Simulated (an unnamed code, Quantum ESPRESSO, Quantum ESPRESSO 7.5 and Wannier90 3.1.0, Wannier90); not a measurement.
## Ballistic channels from Wannier functions: straight chain of alternating Si and C, spacing 1.68 Å

How many channels does the wire offer, and does a small Wannier basis get them right? The wire: straight chain of alternating Si and C, spacing 1.68 Å.

Method: plane-wave DFT, PBE, GBRV ultrasoft pseudopotentials (cross-check by the unnamed code with PAW datasets), in Quantum ESPRESSO 7.5 and Wannier90 3.1.0.

### 1. Set-up

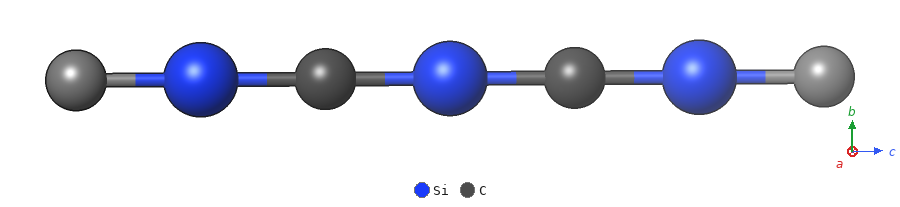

Start, viewed from the side, with the c axis across the page; silicon blue, carbon dark grey. 1×1×2 cells are drawn. Some periodic images of atoms are drawn too.

The cell holds 2 atoms: 1 Si and 1 C. Its edges and angles: a = 8.000 Å, b = 8.000 Å, c = 3.363 Å, α = 90.0°, β = 90.0°, γ = 90.0°. Vacuum lies along a and b. The structure's axis is c.

### 2. SCF with pw.x

Contents of scf.in:

```
&control
  prefix = 'scf'
  outdir = './out'
  pseudo_dir = './pseudo'
  calculation = 'scf'
  tprnfor = .true.
/
&system
  ibrav = 0
  nat = 2
  ntyp = 2
  ecutwfc = 34
  ecutrho = 170
  occupations = 'smearing'
  smearing = 'mv'
  degauss = 0.005
/
&electrons
  conv_thr = 1e-07
  mixing_beta = 0.4
  electron_maxstep = 120
  mixing_mode = 'local-TF'
/
ATOMIC_SPECIES
  Si  28.0850  si_pbe_v1.uspp.F.UPF
  C   12.0110  c_pbe_v1.2.uspp.F.UPF
CELL_PARAMETERS angstrom
  8.00000000000000 0.00000000000000 0.00000000000000
  0.00000000000000 8.00000000000000 0.00000000000000
  0.00000000000000 0.00000000000000 3.36300000000000
ATOMIC_POSITIONS crystal
  Si  0.000000000000 0.000000000000 0.000000000000
  C   0.000000000000 0.000000000000 0.500000000000
K_POINTS automatic
  1 1 20 0 0 0
```

Started as:

```
OMP_NUM_THREADS=1 mpirun -n 2 pw.x -nk 1 -in scf.in > scf.out
```

Log:

```text
Program PWSCF v.7.5 starts
[citation notice left out]

     Parallel version (MPI & OpenMP), running on       2 processor cores
     Number of MPI processes:                 2
     Threads/MPI process:                     1

     MPI processes distributed on     1 nodes
[...]
Current dimensions of program PWSCF are:
     Max number of different atomic species (ntypx) = 10
     Max number of k-points (npk) =  40000
     Max angular momentum in pseudopotentials (lmaxx) =  4
     Message from routine setup:
     using ibrav=0 with symmetry is DISCOURAGED, use correct ibrav instead

     R & G space division:  proc/nbgrp/npool/nimage =       2
     Subspace diagonalization in iterative solution of the eigenvalue problem:
     a serial algorithm will be used

     Parallelization info
     --------------------
     sticks:   dense  smooth     PW     G-vecs:    dense   smooth      PW
     Min        1546    1234    362                27147    19449    3124
     Max        1547    1235    363                27148    19450    3125
     Sum        3093    2469    725                54295    38899    6249

     Using Slab Decomposition

     bravais-lattice index     =            0
     lattice parameter (alat)  =      15.1178  a.u.
     unit-cell volume          =    1452.4575 (a.u.)^3
     number of atoms/cell      =            2
     number of atomic types    =            2
     number of electrons       =         8.00
     number of Kohn-Sham states=            8
     kinetic-energy cutoff     =      34.0000  Ry
     charge density cutoff     =     170.0000  Ry
     scf convergence threshold =      1.0E-07
     mixing beta               =       0.4000
     number of iterations used =            8  local-TF  mixing
     Exchange-correlation= SLA  PW   PBE  PBE
                           (   1   4   3   4   0   0   0)

     celldm(1)=  15.117809  celldm(2)=   0.000000  celldm(3)=   0.000000
     celldm(4)=   0.000000  celldm(5)=   0.000000  celldm(6)=   0.000000

     crystal axes: (cart. coord. in units of alat)
               a(1) = (   1.000000   0.000000   0.000000 )
               a(2) = (   0.000000   1.000000   0.000000 )
               a(3) = (   0.000000   0.000000   0.420375 )

     reciprocal axes: (cart. coord. in units 2 pi/alat)
               b(1) = (  1.000000  0.000000  0.000000 )
               b(2) = (  0.000000  1.000000  0.000000 )
               b(3) = (  0.000000  0.000000  2.378828 )

     PseudoPot. # 1 for Si read from file:
     ./pseudo/si_pbe_v1.uspp.F.UPF
     Pseudo is Ultrasoft + core correction, Zval =  4.0
     Generated by new atomic code, or converted to UPF format
     Using radial grid of  899 points,  6 beta functions with:
                l(1) =   0
                l(2) =   0
                l(3) =   1
                l(4) =   1
                l(5) =   2
                l(6) =   2
     Q(r) pseudized with  8 coefficients,  rinner =    0.900   0.900   0.900
                                                       0.900   0.900

     PseudoPot. # 2 for C  read from file:
     ./pseudo/c_pbe_v1.2.uspp.F.UPF
     Pseudo is Ultrasoft + core correction, Zval =  4.0
     Generated by new atomic code, or converted to UPF format
     Using radial grid of  721 points,  4 beta functions with:
                l(1) =   0
                l(2) =   0
                l(3) =   1
                l(4) =   1
     Q(r) pseudized with  8 coefficients,  rinner =    1.100   1.100   1.100

     atomic species   valence    mass     pseudopotential
     Si                4.00    28.08500     Si( 1.00)
     C                 4.00    12.01100     C ( 1.00)

     16 Sym. Ops., with inversion, found

   Cartesian axes

     site n.     atom                  positions (alat units)
         1        Si     tau(   1) = (   0.0000000   0.0000000   0.0000000  )
         2        C      tau(   2) = (   0.0000000   0.0000000   0.2101875  )

     number of k points=    11  Marzari-Vanderbilt smearing, width (Ry)=  0.0050
                       cart. coord. in units 2pi/alat
        k(    1) = (   0.0000000   0.0000000   0.0000000), wk =   0.1000000
        k(    2) = (   0.0000000   0.0000000   0.1189414), wk =   0.2000000
        k(    3) = (   0.0000000   0.0000000   0.2378828), wk =   0.2000000
        k(    4) = (   0.0000000   0.0000000   0.3568243), wk =   0.2000000
        k(    5) = (   0.0000000   0.0000000   0.4757657), wk =   0.2000000
        k(    6) = (   0.0000000   0.0000000   0.5947071), wk =   0.2000000
        k(    7) = (   0.0000000   0.0000000   0.7136485), wk =   0.2000000
        k(    8) = (   0.0000000   0.0000000   0.8325899), wk =   0.2000000
        k(    9) = (   0.0000000   0.0000000   0.9515314), wk =   0.2000000
        k(   10) = (   0.0000000   0.0000000   1.0704728), wk =   0.2000000
        k(   11) = (   0.0000000   0.0000000  -1.1894142), wk =   0.1000000

     Dense  grid:    54295 G-vectors     FFT dimensions: (  64,  64,  27)

     Smooth grid:    38899 G-vectors     FFT dimensions: (  60,  60,  24)

     Estimated max dynamical RAM per process >     100.29 MB

     Estimated total dynamical RAM >     200.58 MB

     Initial potential from superposition of free atoms

     starting charge       7.9993, renormalised to       8.0000

     negative rho (up, down):  1.174E-05 0.000E+00
     Starting wfcs are    8 randomized atomic wfcs

     total cpu time spent up to now is        1.0 secs

     per-process dynamical memory:    25.4 Mb

     Self-consistent Calculation

     iteration #  1     ecut=    34.00 Ry     beta= 0.40
     Davidson diagonalization with overlap
     ethr =  1.00E-02,  avg # of iterations =  5.0

     negative rho (up, down):  9.194E-08 0.000E+00

     total cpu time spent up to now is        1.5 secs

     total energy              =     -20.83186030 Ry
     estimated scf accuracy    <       1.01167341 Ry

     iteration #  2     ecut=    34.00 Ry     beta= 0.40
[...]
total energy              =     -20.79383405 Ry
     estimated scf accuracy    <       0.24129498 Ry

     iteration #  3     ecut=    34.00 Ry     beta= 0.40
[...]
total energy              =     -20.82350855 Ry
     estimated scf accuracy    <       0.02105021 Ry

     iteration #  4     ecut=    34.00 Ry     beta= 0.40
[...]
total energy              =     -20.82088447 Ry
     estimated scf accuracy    <       0.00870872 Ry

     iteration #  5     ecut=    34.00 Ry     beta= 0.40
[...]
total energy              =     -20.82179087 Ry
     estimated scf accuracy    <       0.00203757 Ry

     iteration #  6     ecut=    34.00 Ry     beta= 0.40
[...]
total energy              =     -20.82166561 Ry
     estimated scf accuracy    <       0.00071240 Ry

     iteration #  7     ecut=    34.00 Ry     beta= 0.40
[...]
negative rho (up, down):  1.265E-04 0.000E+00

[...]
total energy              =     -20.82192194 Ry
     estimated scf accuracy    <       0.00009646 Ry

     iteration #  8     ecut=    34.00 Ry     beta= 0.40
[...]
negative rho (up, down):  1.778E-04 0.000E+00

[...]
total energy              =     -20.82194056 Ry
     estimated scf accuracy    <       0.00004617 Ry

     iteration #  9     ecut=    34.00 Ry     beta= 0.40
[...]
negative rho (up, down):  1.091E-04 0.000E+00

[...]
total energy              =     -20.82195480 Ry
     estimated scf accuracy    <       0.00000418 Ry

     iteration # 10     ecut=    34.00 Ry     beta= 0.40
[...]
negative rho (up, down):  1.020E-04 0.000E+00

[...]
total energy              =     -20.82195521 Ry
     estimated scf accuracy    <       0.00000071 Ry

     iteration # 11     ecut=    34.00 Ry     beta= 0.40
[...]
negative rho (up, down):  1.033E-04 0.000E+00

[...]
End of self-consistent calculation

          k = 0.0000 0.0000 0.0000 (  4855 PWs)   bands (ev):

   -15.7153  -8.1709  -6.1026  -6.1026  -2.2705   0.6931   1.8077   2.3273

          k = 0.0000 0.0000 0.1189 (  4839 PWs)   bands (ev):

   -15.6904  -8.2789  -6.0749  -6.0749  -2.1725   0.7382   1.8406   2.2928

          k = 0.0000 0.0000 0.2379 (  4823 PWs)   bands (ev):

   -15.6162  -8.5781  -5.9918  -5.9918  -1.9048   0.8728   2.1349   2.1351

          k = 0.0000 0.0000 0.3568 (  4816 PWs)   bands (ev):

   -15.4936  -9.0131  -5.8540  -5.8540  -1.5257   1.0940   1.7427   1.7428

          k = 0.0000 0.0000 0.4758 (  4844 PWs)   bands (ev):

   -15.3242  -9.5280  -5.6629  -5.6629  -1.0928   1.1370   1.1370   1.3938

          k = 0.0000 0.0000 0.5947 (  4856 PWs)   bands (ev):

   -15.1112 -10.0788  -5.4208  -5.4208  -0.6469   0.4408   0.4408   1.7559

[...]
the Fermi energy is    -3.5833 ev

!    total energy              =     -20.82195538 Ry
     estimated scf accuracy    <          3.8E-09 Ry
     smearing contrib. (-TS)   =       0.00000000 Ry
     internal energy E=F+TS    =     -20.82195538 Ry

     The total energy is F=E-TS. E is the sum of the following terms:
     one-electron contribution =     -33.97338431 Ry
     hartree contribution      =      18.16407436 Ry
     xc contribution           =      -7.69727619 Ry
     ewald contribution        =       2.68463076 Ry

     convergence has been achieved in  11 iterations

     negative rho (up, down):  1.033E-04 0.000E+00

     Forces acting on atoms (cartesian axes, Ry/au):

     atom    1 type  1   force =     0.00000000    0.00000000    0.00000000
     atom    2 type  2   force =     0.00000000    0.00000000    0.00000000

     Total force =     0.000000     Total SCF correction =     0.000000

[...]
=------------------------------------------------------------------------------=
   JOB DONE.
=------------------------------------------------------------------------------=
```

Elapsed: 7.2 s, on 2 MPI ranks of AMD EPYC 7R43, shared host; peak memory 0.32 GiB; 14 s of CPU time.

This step gave:

- free energy: -283.2971 eV
- Fermi energy: -3.583 eV

The program's own clock; routines nest. Time by routine:

| routine | wall time (s) | calls |
| --- | --- | --- |
| PWSCF | 6.42 | 1 |
| electrons | 5.27 | 1 |
| c_bands | 1.81 | 11 |
| cegterg | 1.62 | 121 |
| sum_band | 1.52 | 11 |
| h_psi | 1.42 | 486 |
| fftw | 1.4 | 6100 |
| vloc_psi | 1.31 | 486 |
| newd | 1.26 | 12 |
| init_run | 0.85 | 1 |
| ffts | 0.65 | 889 |
| mix_rho | 0.59 | 11 |
| potinit | 0.36 | 1 |
| interpolate | 0.33 | 12 |

The run needed 11 iterations to bring the estimated error under 1e-07 Ry.

### 3. Full uniform mesh without symmetry

Wannier90 needs the states on a whole uniform mesh, listed point by point, without symmetry.

nscf.in, as its differences from the input of step 2:

```diff
@@ -1,7 +1,6 @@
 &control
-  prefix = 'scf'
+  prefix = 'nscf'
   outdir = './out'
   pseudo_dir = './pseudo'
-  calculation = 'scf'
-  tprnfor = .true.
+  calculation = 'nscf'
 /
@@ -16,5 +15,8 @@
   degauss = 0.005
+  nosym = .true.
+  noinv = .true.
+  nbnd = 18
 /
 &electrons
-  conv_thr = 1e-07
+  conv_thr = 1e-09
   mixing_beta = 0.4
@@ -22,2 +24,3 @@
   mixing_mode = 'local-TF'
+  diago_full_acc = .true.
 /
@@ -33,3 +36,13 @@
   C   0.000000000000 0.000000000000 0.500000000000
-K_POINTS automatic
-  1 1 20 0 0 0
+K_POINTS crystal
+10
+  0.0000000000 0.0000000000 0.0000000000 0.1
+  0.0000000000 0.0000000000 0.1000000000 0.1
+  0.0000000000 0.0000000000 0.2000000000 0.1
+  0.0000000000 0.0000000000 0.3000000000 0.1
+  0.0000000000 0.0000000000 0.4000000000 0.1
+  0.0000000000 0.0000000000 0.5000000000 0.1
+  0.0000000000 0.0000000000 0.6000000000 0.1
+  0.0000000000 0.0000000000 0.7000000000 0.1
+  0.0000000000 0.0000000000 0.8000000000 0.1
+  0.0000000000 0.0000000000 0.9000000000 0.1
```

Started as:

```
cp -r out/scf.save out/nscf.save
cp out/scf.xml out/nscf.xml
OMP_NUM_THREADS=1 mpirun -n 2 pw.x -nk 1 -in nscf.in > nscf.out
```

Log:

```text
[banner, memory and clock lines left out]
Program PWSCF v.7.5 starts
[citation notice left out]

[...]
bravais-lattice index     =            0
     lattice parameter (alat)  =      15.1178  a.u.
     unit-cell volume          =    1452.4575 (a.u.)^3
     number of atoms/cell      =            2
     number of atomic types    =            2
     number of electrons       =         8.00
     number of Kohn-Sham states=           18
     kinetic-energy cutoff     =      34.0000  Ry
     charge density cutoff     =     170.0000  Ry
     Exchange-correlation= SLA  PW   PBE  PBE
                           (   1   4   3   4   0   0   0)

[...]
PseudoPot. # 1 for Si read from file:
     ./pseudo/si_pbe_v1.uspp.F.UPF
     Pseudo is Ultrasoft + core correction, Zval =  4.0
     Generated by new atomic code, or converted to UPF format
     Using radial grid of  899 points,  6 beta functions with:
                l(1) =   0
                l(2) =   0
                l(3) =   1
                l(4) =   1
                l(5) =   2
                l(6) =   2
     Q(r) pseudized with  8 coefficients,  rinner =    0.900   0.900   0.900
                                                       0.900   0.900

     PseudoPot. # 2 for C  read from file:
     ./pseudo/c_pbe_v1.2.uspp.F.UPF
     Pseudo is Ultrasoft + core correction, Zval =  4.0
     Generated by new atomic code, or converted to UPF format
     Using radial grid of  721 points,  4 beta functions with:
                l(1) =   0
                l(2) =   0
                l(3) =   1
                l(4) =   1
     Q(r) pseudized with  8 coefficients,  rinner =    1.100   1.100   1.100

     atomic species   valence    mass     pseudopotential
     Si                4.00    28.08500     Si( 1.00)
     C                 4.00    12.01100     C ( 1.00)

     No symmetry found

[...]
number of k points=    10  Marzari-Vanderbilt smearing, width (Ry)=  0.0050
[...]
Dense  grid:    54295 G-vectors     FFT dimensions: (  64,  64,  27)

     Smooth grid:    38899 G-vectors     FFT dimensions: (  60,  60,  24)

     The potential is recalculated from file :
     ./out/nscf.save/charge-density

     negative rho (up, down):  1.033E-04 0.000E+00
     Starting wfcs are    8 randomized atomic wfcs +   10 random wfcs

     Band Structure Calculation
     Davidson diagonalization with overlap

     ethr =  1.25E-11,  avg # of iterations = 57.2

     End of band structure calculation

          k = 0.0000 0.0000 0.0000 (  4855 PWs)   bands (ev):

   -15.7157  -8.1714  -6.1029  -6.1029  -2.2706   0.6947   1.8094   2.3278
     2.3278   2.8463   3.8010   4.0337   4.0337   5.9466   5.9466   5.9686
     6.6364   8.0615

          k = 0.0000 0.0000 0.2379 (  4823 PWs)   bands (ev):

   -15.6167  -8.5786  -5.9921  -5.9921  -1.9049   0.8743   1.9408   2.1353
     2.1353   2.9753   3.6812   3.6812   3.9494   5.7649   5.7649   6.0884
     6.7763   8.2158

[...]
the Fermi energy is    -3.5979 ev
     (compare with:    -3.5833 eV, computed in scf)

[...]
```

Elapsed: 6.2 s, on 2 MPI ranks; peak memory 0.13 GiB.

This step gave:

* Fermi energy: -3.598 eV

The program's own clock; routines nest. Time by routine:

| routine | wall time (s) | calls |
| --- | --- | --- |
| PWSCF | 5.41 | 1 |
| electrons | 4.49 | 1 |
| c_bands | 4.49 | 1 |
| cegterg | 4.35 | 33 |
| h_psi | 3.36 | 615 |
| vloc_psi | 3.14 | 615 |
| fftw | 2.84 | 12230 |
| init_run | 0.78 | 1 |
| potinit | 0.35 | 1 |
| ffts | 0.32 | 1 |
| interpolate | 0.32 | 1 |
| hinit0 | 0.28 | 1 |
| fft | 0.22 | 13 |
| cdiaghg | 0.17 | 582 |

(Continued in part 2 of 4.)

[Logs are printed without paths, hosts, clocks, repeated set-up lines and the standing remarks that a program may print on its own settings, such as how far it seeks lower states.]

[Hosts, paths, dates, database ids (printed as entryN), source tags and the programs' standing remarks are cut or masked in the printed files.]

[Maps of the electrostatic potential energy from the unnamed code leave out the sawtooth potential of an applied field or a dipole correction, so their vacuum need not be flat; planar profiles and work functions include it.]
